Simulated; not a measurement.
# Thickness series of a Cu/C/Cu junction, part 3 of 6

How fast does the current through Cu/C/Cu fall with each added layer? Both electrodes are Cu fcc(111); the barrier is C diamond(111) (whole bilayers). In the first transport cell, after relaxation, the nearest pair of electrode and barrier is Cu–C at 2.05 Å, along the normal, at the lower face and Cu–C at 2.05 Å, along the normal, at the upper one. All share a net of side 2.524 Å, which strains the lower electrode by -1.7 % and the barrier by +0.0 %, against typed lattice constants near PBE's. The first steps treat the bulk electrodes alone.

PBE DFT, plane waves, PAW files (the session's first sound run).

So far. Step 3 (Relaxing the interfaces): The largest force component on a free atom ends at 0.0089 eV/Å. The work functions of the outer faces are 4.90 and 4.90 eV.

### Step 4. Transmission over a wide range of energy

This step: PBE DFT, plane waves, PAW files; ballistic transmission by layer matching between semi-infinite leads.

System of this step: Cu/C/Cu. The cell holds 24 atoms: 16 Cu and 8 C. Cell: a = 2.524 Å, b = 2.524 Å, c = 54.425 Å, α = 90.0°, β = 90.0°, γ = 120.0°. Regions: left electrode, 8 atoms (8 Cu); barrier, 8 atoms (8 C); right electrode, 8 atoms (8 Cu). Vacuum lies along c.

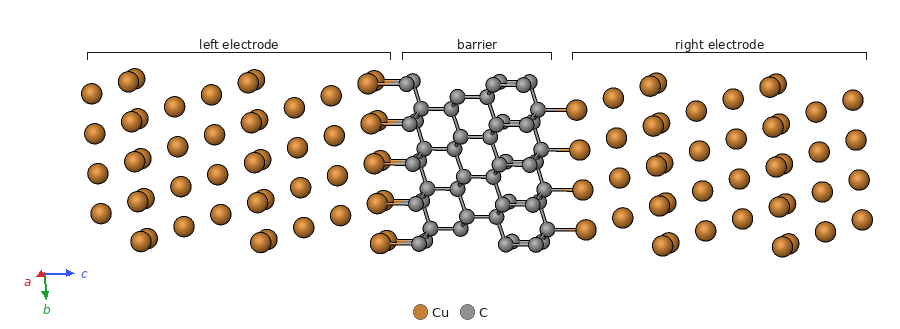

The cell of this step (copper orange, carbon grey). 1×4×1 cells are drawn. Some periodic images of atoms are drawn too.

The relaxed core is set between ideal electrode layers (this cell holds 8 atomic planes between the electrodes; where that differs from the relaxed slab, whole periods were copied in or cut out without a new relaxation), which the solver continues as semi-infinite leads. A wide energy window on a coarse mesh (18×18) shows where the Fermi level lies against the barrier's bands; the projected density of states shows how far the metals' states reach in.

input.yaml

```yaml
crystal:
  lattice:
    - [2.524, 0.0, 0.0]
    - [-1.262, 2.1858481192, 0.0]
    - [0.0, 0.0, 54.4249535467]
  atoms:
    - { symbol: Cu, position: [0.66666667, 0.33333333, 0.1286174731] }
    - { symbol: Cu, position: [0.0, 0.0, 0.1675696654] }
    - { symbol: Cu, position: [0.33333333, 0.66666667, 0.2065218578] }
    - { symbol: Cu, position: [0.66666667, 0.33333333, 0.2454740501] }
    - { symbol: Cu, position: [0.0, 0.0, 0.2844262424] }
    - { symbol: Cu, position: [0.33333333, 0.66666667, 0.3233784347] }
    - { symbol: Cu, position: [0.66666667, 0.33333333, 0.362330627] }
    - { symbol: Cu, position: [0.0, 0.0, 0.4012293102] }
    - { symbol: C, position: [0.0, 0.0, 0.4389025134] }
    - { symbol: C, position: [0.33333333, 0.66666667, 0.4470600362] }
    - { symbol: C, position: [0.33333333, 0.66666667, 0.4764594417] }
    - { symbol: C, position: [0.66666667, 0.33333333, 0.4855899833] }
    - { symbol: C, position: [0.66666667, 0.33333333, 0.5144100169] }
    - { symbol: C, position: [0.0, 0.0, 0.5235405588] }
    - { symbol: C, position: [0.0, 0.0, 0.5529399635] }
    - { symbol: C, position: [0.33333333, 0.66666667, 0.5610974873] }
    - { symbol: Cu, position: [0.33333333, 0.66666667, 0.5987706903] }
    - { symbol: Cu, position: [0.66666667, 0.33333333, 0.637669373] }
    - { symbol: Cu, position: [0.0, 0.0, 0.6766215653] }
    - { symbol: Cu, position: [0.33333333, 0.66666667, 0.7155737576] }
    - { symbol: Cu, position: [0.66666667, 0.33333333, 0.7545259499] }
    - { symbol: Cu, position: [0.0, 0.0, 0.7934781422] }
    - { symbol: Cu, position: [0.33333333, 0.66666667, 0.8324303346] }
    - { symbol: Cu, position: [0.66666667, 0.33333333, 0.8713825269] }
kpoints:
  mp_grid: { grid: [12, 12, 1] }
scf:
  occupations: { method: fermi_dirac, width: 0.1 }
  max_iter: 150
hamiltonian:
  xc: pbe
output:
  transmission:
    kmesh: [18, 18]
    e_range: [-2, 3]
    de: 0.1
    leads: [[3, 4], [20, 21]]
  dos: { projected: true, e_range: [-6, 5], de: 0.05 }
  write_potential: true
  write_density: true
  volumetric_format: npy
  elf: true
```

On the command line:

```sh
$ dft run input.yaml --threads 4 --pin off --max-ram 12288MiB --backend cpu --events-out ev --progress --plain --runs-dir out
```

Numbers of over 12 decimals in the logs are rounded to 6 here.

The log of the run:

```text
[...]
Crystal: 24 atoms, lattice volume = 300.267 Å³
Basis set: ecut = 420 eV, 5923 PW (Γ)
Bands: 202, of which v1, the nominal top of the filled ones, is band 168 counted from 1 (167 counted from 0)
Symmetry: 12 space group operations
[...]
k-points: 19 of 144
[...]
SCF iter   1: F=—  HF=-108006.515264 eV  |F-HF|=—  |Δ(HF+E_count)|=         —  Δρ=1.81e-2  dr2=7.32e1  ethr=1.77e-3  ⟨swp⟩=6.1  Hψ=14346  notcnv=0  defer=123
[...]
SCF iter  14: F=-108005.818003 eV  HF=-108005.818003 eV  |F-HF|=2.97e-8  |Δ(HF+E_count)|=   1.97e-8  Δρ=3.28e-6  dr2=3.53e-8  ethr=2.98e-11  ⟨swp⟩=11.7  Hψ=16135  notcnv=0
SCF 1 converged in 14 iterations: F = -108005.818003 eV  dr2 = 3.53e-8
[...]
transmission: 169 of 1665 steps passed
transmission: 333 of 1665 steps passed
[...]
transmission: 1665 of 1665 steps passed
WARN: The output density's exchange-correlation potential varies sharply where the density is thin. Do not read a vacuum level from v_tot or v_xc, or from such a field of the output density. On a cell that repeats whose density bears no net charge and no dipole along the vacuum's axis use v_es (v_loc + v_h of the components); under efield.dipole_correction with no amplitude use v_es + v_field, which holds any externa [...]
SCF converged after 14 iterations
Free energy (F): -108005.818003 eV
[...]
Internal energy: -108005.571164 eV  (E = F + TS)
E sigma→0 (E₀):  -108005.694584 eV
Entropy (-TS):   -0.246839 eV (-10.285 meV/atom)
Fermi energy:    11.477275 eV
[...]
--- Band table (eV; the first three rows and the last of 19) ---
  k-point 0: bands = [... 164 lower, 9.7900, 9.8658, 9.8658, 9.8661, 9.8661, 10.0850, 10.3665, 10.3665, ... 30 higher]
  k-point 1: bands = [... 164 lower, 9.7875, 9.8676, 9.8680, 9.9381, 10.1183, 10.1447, 10.2936, 10.4041, ... 30 higher]
  k-point 2: bands = [... 164 lower, 9.8069, 9.8731, 9.8742, 9.9048, 10.1113, 10.1693, 10.3704, 10.7885, ... 30 higher]
  k-point 18: bands = [... 164 lower, 14.9908, 15.0177, 15.0177, 15.1074, 15.1074, 15.1242, 15.1246, 15.3189, ... 30 higher]
--- Transmission ---
  basis      : 55 plane waves across, 45 finite elements along
  points     : 37, standing for a mesh of 18 x 18
  energies   : 51 from -2.000000 to 3.000000 eV about the Fermi level, 0.100000 eV apart; the leads are filled to 0.000000 eV, and channels, transmission and decay are at 0.000000 eV
  crystal 0  : Cu1, at the sites [3, 4], period 2.1200 Å, over 16.96 Å; its Hamiltonian steps by up to 28.7 meV: too much for a lead, lay more layers or, if its atoms are ordered, name the step of that order
    offset         : up to 0.0000 Å between an atom of the period and one for which it stands
    channels       : 7.870370e-1 a spin
    conductance    : none, the energies end too early or step too widely for 300 K: set another output.transmission.e_range or a lower de, or, where they end at an eighth of basis.ecutwfc, a higher one
    slowest decay  : 0.0806 /Å at (0.0556, 0.0556)
[...]
channels       : 7.870370e-1 a spin
[...]
slowest decay  : 0.0798 /Å at (0.0556, 0.0556)
  junction   : crystal 0 to crystal 1, 15.12 to 38.58 Å
    transmission   : 1.346064e-1 a spin
[...]
```

Run time: 47 s. Hardware: 4 threads of Intel Xeon Platinum 8488C (Sapphire Rapids), shared host; peak memory 2.2 GiB; 3 min of CPU time.

This step gave:

```
free energy                                         : -108005.8180 eV
Fermi energy                                        : 11.48 eV
level to which the leads are filled                 : 0 eV from the Fermi level
transmission at the Fermi level (a spin, zone mean) : 0.1346
channels of the lower lead                          : 0.7870
channels of the upper lead                          : 0.7870
potential step in the lower lead                    : 28.7 meV
potential step in the upper lead                    : 8.1 meV
```

One spin. The transmission, zone mean by energy, zero at the Fermi level:

```csv
energy (eV),"transmission, zone mean"
-2.00,0.551
-1.70,0.345
-1.40,0.263
-1.10,0.262
-0.80,0.238
-0.60,0.252
-0.50,0.250
-0.20,0.188
0.00,0.135
0.10,0.116
0.40,0.0869
0.60,0.0721
0.90,0.0181
1.20,0.00749
1.50,0.00305
1.80,0.00187
2.10,0.00207
2.40,9.3e-4
2.70,9.1e-4
3.00,8.4e-4
```

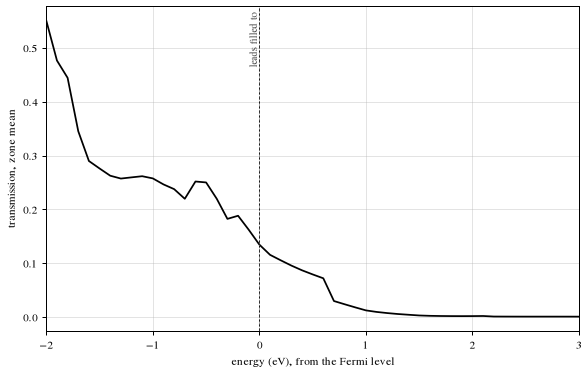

Transmission, zone mean against energy.

One spin. Table of open channels, zone mean by energy, zero at the Fermi level:

```csv
energy (eV),lower lead,upper lead
-2.000,1.61,1.61
-1.500,0.818,0.929
-1.000,0.620,0.611
-0.500,0.694,0.694
0.000,0.787,0.787
0.500,0.787,0.787
1.000,0.843,0.843
1.500,0.796,0.796
2.000,0.815,0.815
2.500,0.704,0.704
3.000,0.648,0.648
```

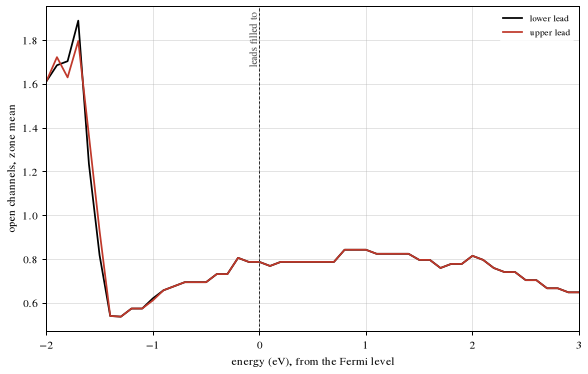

Open channels, zone mean, plotted against energy.

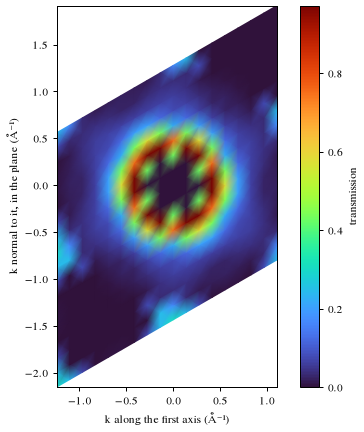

Transmission over k1 and k2. At 0.0000 eV from the Fermi level.

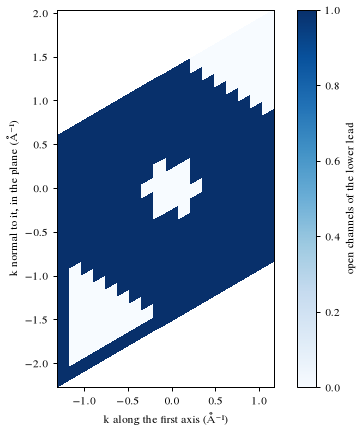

Open channels of the lower lead over k1 and k2. At 0.0000 eV from the Fermi level.

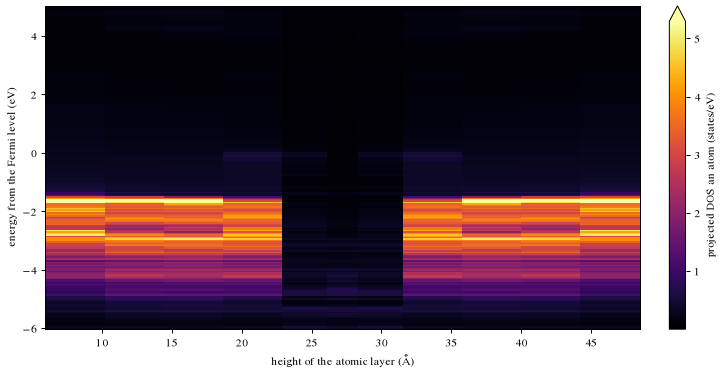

Projected DOS an atom over height of the atomic layer and energy from the Fermi level. Layers: Cu Cu Cu Cu Cu Cu Cu Cu C2 C C C C C2 Cu Cu Cu Cu Cu Cu Cu Cu; projections on atoms miss part of the total, and the computed bands can run out at the top of the range; a column is the mean of 2 neighbouring layers, the last of those left over.

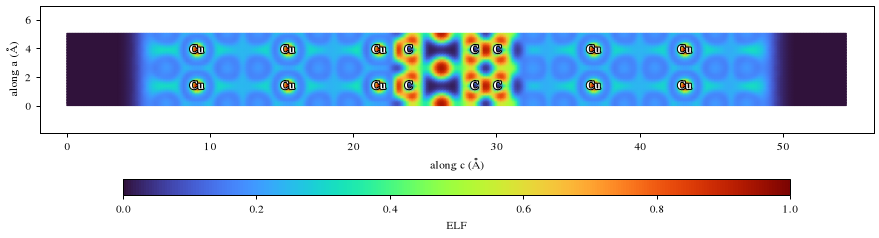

ELF in the ca plane at fractional y = 0.000, with atoms of Cu and C within 0.2 Å of it. It is the smooth field of the valence electrons, not physical close to the nuclei. The map starts off the cell's origin, so that atoms lie inside it.

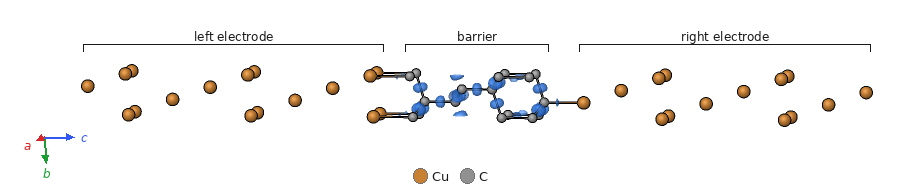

Surface of ELF = 0.85.

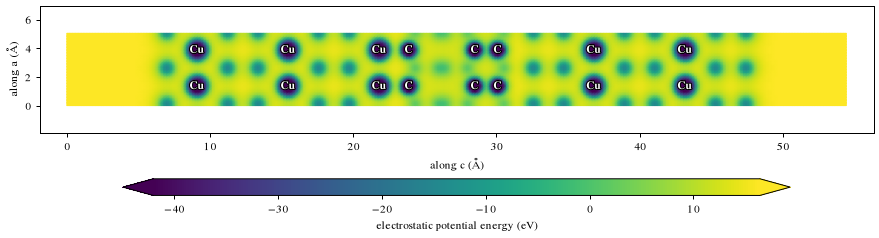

Electrostatic potential energy in the ca plane at fractional y = 0.000, with atoms of Cu and C within 0.2 Å of it. With pseudopotentials it is smooth inside the atoms' cores, unlike the true potential. The map starts off the cell's origin, so that atoms lie inside it.

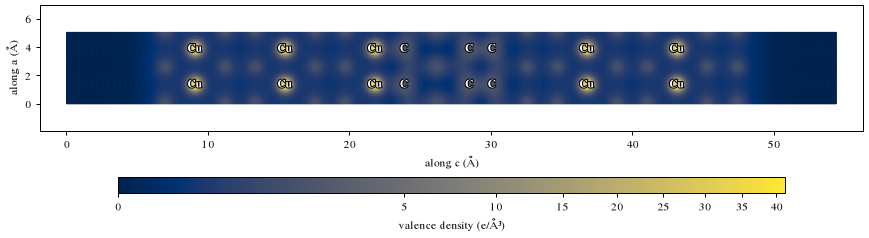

Valence density in the ca plane at fractional y = 0.000, with atoms of Cu and C within 0.2 Å of it. It is the smooth field of the valence electrons, not physical close to the nuclei. The map starts off the cell's origin, so that atoms lie inside it. The colour scale is stretched toward low values.

At the Fermi level the transmission is 0.13, as a zone mean for one spin on this coarse mesh. At the Fermi level the layers of this cell's barrier hold from 0.054 to 0.57 states an eV and atom: none is empty there, through tails of the electrodes' states or through bands of its own. In the worse lead the potential repeats within 29 meV, which the program flags as too much for a lead, so G carries that doubt.

### Step 5. Conductance, atomic planes in the barrier 4, gap between the electrodes 6.62 Å

System of this step: Cu/C/Cu. The cell holds 20 atoms: 16 Cu and 4 C. Cell: a = 2.524 Å, b = 2.524 Å, c = 50.294 Å, α = 90.0°, β = 90.0°, γ = 120.0°. Regions: left electrode, 8 atoms (8 Cu); barrier, 4 atoms (4 C); right electrode, 8 atoms (8 Cu). Vacuum lies along c.

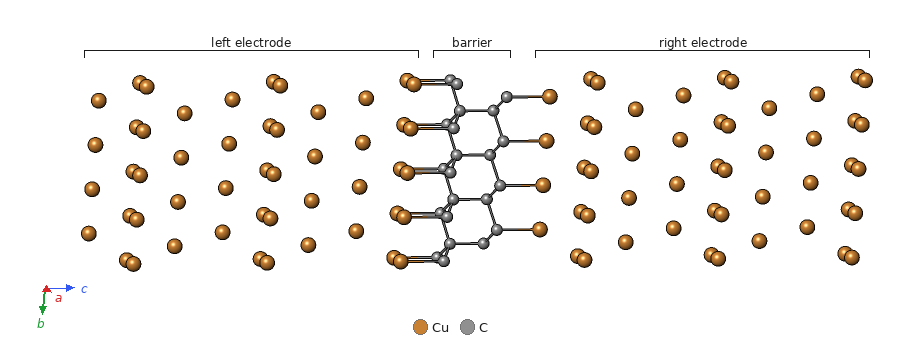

The cell of this step (copper orange, carbon grey). 1×4×1 cells are drawn. Some periodic images of atoms are drawn too.

The conductance needs T(E) within ten thermal energies of the Fermi level, on steps under 1.5 kT, and a finer mesh (36×36), since the current can rest on few wavevectors.

input.yaml

```yaml
crystal:
  lattice:
    - [2.524, 0.0, 0.0]
    - [-1.262, 2.1858481192, 0.0]
    - [0.0, 0.0, 50.2940369314]
  atoms:
    - { symbol: Cu, position: [0.66666667, 0.33333333, 0.1391815099] }
    - { symbol: Cu, position: [0.0, 0.0, 0.1813330529] }
    - { symbol: Cu, position: [0.33333333, 0.66666667, 0.2234845958] }
    - { symbol: Cu, position: [0.66666667, 0.33333333, 0.2656361387] }
    - { symbol: Cu, position: [0.0, 0.0, 0.3077876817] }
    - { symbol: Cu, position: [0.33333333, 0.66666667, 0.3499392246] }
    - { symbol: Cu, position: [0.66666667, 0.33333333, 0.3920907676] }
    - { symbol: Cu, position: [0.0, 0.0, 0.4341844064] }
    - { symbol: C, position: [0.0, 0.0, 0.47495191] }
    - { symbol: C, position: [0.33333333, 0.66666667, 0.4837794535] }
    - { symbol: C, position: [0.33333333, 0.66666667, 0.5155935885] }
    - { symbol: C, position: [0.66666667, 0.33333333, 0.5250480907] }
    - { symbol: Cu, position: [0.66666667, 0.33333333, 0.5658155942] }
    - { symbol: Cu, position: [0.0, 0.0, 0.6079092324] }
    - { symbol: Cu, position: [0.33333333, 0.66666667, 0.6500607754] }
    - { symbol: Cu, position: [0.66666667, 0.33333333, 0.6922123183] }
    - { symbol: Cu, position: [0.0, 0.0, 0.7343638613] }
    - { symbol: Cu, position: [0.33333333, 0.66666667, 0.7765154042] }
    - { symbol: Cu, position: [0.66666667, 0.33333333, 0.8186669471] }
    - { symbol: Cu, position: [0.0, 0.0, 0.8608184901] }
kpoints:
  mp_grid: { grid: [12, 12, 1] }
scf:
  occupations: { method: fermi_dirac, width: 0.1 }
  max_iter: 150
hamiltonian:
  xc: pbe
output:
  transmission:
    kmesh: [36, 36]
    e_range: [-0.26, 0.27]
    de: 0.0375
    leads: [[3, 4], [16, 17]]
```

The log of the run:

```text
[...]
Crystal: 20 atoms, lattice volume = 277.476 Å³
Basis set: ecut = 420 eV, 5455 PW (Γ)
Bands: 192, of which v1, the nominal top of the filled ones, is band 160 counted from 1 (159 counted from 0)
Symmetry: 6 space group operations
[...]
k-points: 19 of 144 (time reversal used)
[...]
SCF iter   1: F=—  HF=-107003.134692 eV  |F-HF|=—  |Δ(HF+E_count)|=         —  Δρ=1.60e-2  dr2=4.65e1  ethr=1.77e-3  ⟨swp⟩=6.1  Hψ=13307  notcnv=0  defer=236
[...]
SCF iter  13: F=-107002.784791 eV  HF=-107002.784791 eV  |F-HF|=1.55e-8  |Δ(HF+E_count)|=   2.32e-8  Δρ=1.64e-6  dr2=1.90e-8  ethr=3.13e-11  ⟨swp⟩=3.5  Hψ=7911  notcnv=0
SCF 1 converged in 13 iterations: F = -107002.784791 eV  dr2 = 1.90e-8
[...]
transmission: 382 of 3810 steps passed
transmission: 764 of 3810 steps passed
[...]
transmission: 3810 of 3810 steps passed
SCF converged after 13 iterations
Free energy (F): -107002.784791 eV
[...]
Internal energy: -107002.567287 eV  (E = F + TS)
E sigma→0 (E₀):  -107002.676039 eV
Entropy (-TS):   -0.217504 eV (-10.875 meV/atom)
Fermi energy:    11.329584 eV
[...]
--- Band table (eV; the first three rows and the last of 19) ---
  k-point 0: bands = [... 156 lower, 9.6321, 9.6321, 9.6538, 9.6538, 9.7167, 9.7167, 9.7175, 9.7175, ... 28 higher]
  k-point 1: bands = [... 156 lower, 9.6348, 9.6453, 9.7186, 9.7192, 9.7401, 9.8554, 10.0502, 10.1995, ... 28 higher]
  k-point 2: bands = [... 156 lower, 9.6487, 9.6958, 9.7231, 9.7246, 9.8725, 9.9006, 10.1715, 10.4714, ... 28 higher]
  k-point 18: bands = [... 156 lower, 14.8437, 14.8664, 14.8698, 14.9607, 14.9607, 14.9769, 14.9772, 15.1379, ... 28 higher]
--- Transmission ---
  basis      : 55 plane waves across, 30 finite elements along
  points     : 127, standing for a mesh of 36 x 36
  filling    : by the input's occupations and mesh, since the crystals that have channels conduct as metals do. If one of these is a semiconductor, that mesh has misplaced its level
[...]
filled         : 10.1 meV under the level at which it is neutral
    channels       : 7.708333e-1 a spin
    conductance    : 1.0824e15 S/m² at 300 K; may be off by some 0.0 % by where its bands' edges are placed, 2.7 % from the k-mesh, 0.0 % from the distance to neutral
    slowest decay  : 0.0644 /Å at (0.0833, 0.0278)
[...]
filled         : 18.3 meV under the level at which it is neutral
    channels       : 7.708333e-1 a spin
[...]
slowest decay  : 0.0634 /Å at (0.0833, 0.0278)
  junction   : crystal 0 to crystal 1, 15.12 to 34.45 Å
    transmission   : 4.887373e-1 a spin
    conductance    : 6.8758e14 S/m² at 300 K (6.9987e14 on every other point, 6.8810e14 on every other energy)
    error estimate : 0.1 % from the energy spacing and 0.0 % from band edges of the leads and from resonances (wavevectors taken as independent; lower de), 2.7 % from the k-mesh, 4.6 % from the steps of its leads' Hamiltonians or their offsets (lay more layers), 1.1 % from the distance to neutral
    resistance     : 5.3033e-4 Ω µm² beyond half of each lead's own
```

It took 56 s on 4 threads; peak memory 1.7 GiB; 3.5 min of CPU time.

Numbers from this step:

```yaml
free_energy: -107002.7848 eV
fermi_energy: 11.33 eV
transmission_at_the_fermi_level_a_spin_zone_mean: 0.4887
channels_of_the_lower_lead: 0.7708
channels_of_the_upper_lead: 0.7708
potential_step_in_the_lower_lead: 28.6 meV
ballistic_conductance_of_the_lower_lead: 1.08e15 S/m²
potential_step_in_the_upper_lead: 11.9 meV
ballistic_conductance_of_the_upper_lead: 1.08e15 S/m²
junction_conductance: 6.88e14 S/m²
error_estimates_by_source_in_the_log_s_order: 0.1, 0, 2.7, 4.6, 1.1 %
resistance_area_product_beyond_the_leads: 5.30e-4 Ω um²
```

One spin. The transmission, zone mean by energy, zero at the Fermi level:

```csv
energy (eV),"transmission, zone mean"
-0.260,0.565
-0.223,0.561
-0.185,0.562
-0.147,0.541
-0.110,0.525
-0.072,0.510
-0.035,0.499
0.003,0.489
0.040,0.478
0.077,0.466
0.115,0.464
0.152,0.455
0.190,0.446
0.228,0.437
0.265,0.427
```

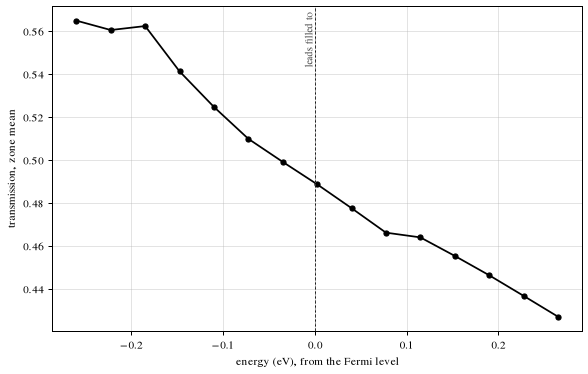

Transmission, zone mean against energy.

One spin. The open channels, zone mean by energy, zero at the Fermi level:

```csv
energy (eV),lower lead,upper lead
-0.260,0.752,0.752
-0.223,0.762,0.762
-0.185,0.775,0.775
-0.147,0.771,0.771
-0.110,0.771,0.771
-0.072,0.762,0.762
-0.035,0.771,0.771
0.003,0.771,0.771
0.040,0.771,0.771
0.077,0.771,0.771
0.115,0.780,0.775
0.152,0.780,0.780
0.190,0.789,0.789
0.228,0.808,0.799
0.265,0.808,0.808
```

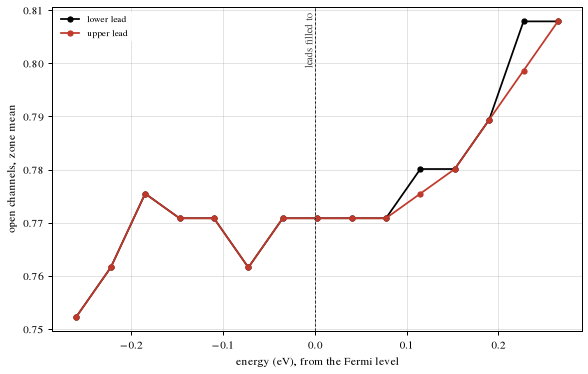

Open channels, zone mean, plotted against energy.

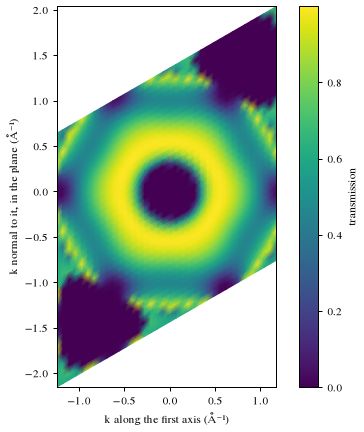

Transmission over k1 and k2. At 0.0025 eV from the Fermi level.

G = 6.9e14 S/m² (1/G = 0.00145 Ω µm²). The largest error estimate is 4.6 %, from the leads' potential steps. In the worse lead the potential repeats within 29 meV, which the program flags as too much for a lead, so G carries that doubt. By hand, Landauer's formula with T at one energy: G = (e²/h) ΣT / A = 3.874e-5 S × 0.977 / 5.517 Å² = 6.9e14 S/m², with T summed over both spins. The printed value averages T over the Fermi window and is 1.0 times this.

(Continued in part 4 of 6.)

[Logs are printed without paths, hosts, clocks, repeated set-up lines and the standing remarks that a program may print on its own settings, such as how far it seeks lower states.]

[Hosts, paths, dates, database ids (printed as entryN), source tags and the programs' standing remarks are cut or masked in the printed files.]
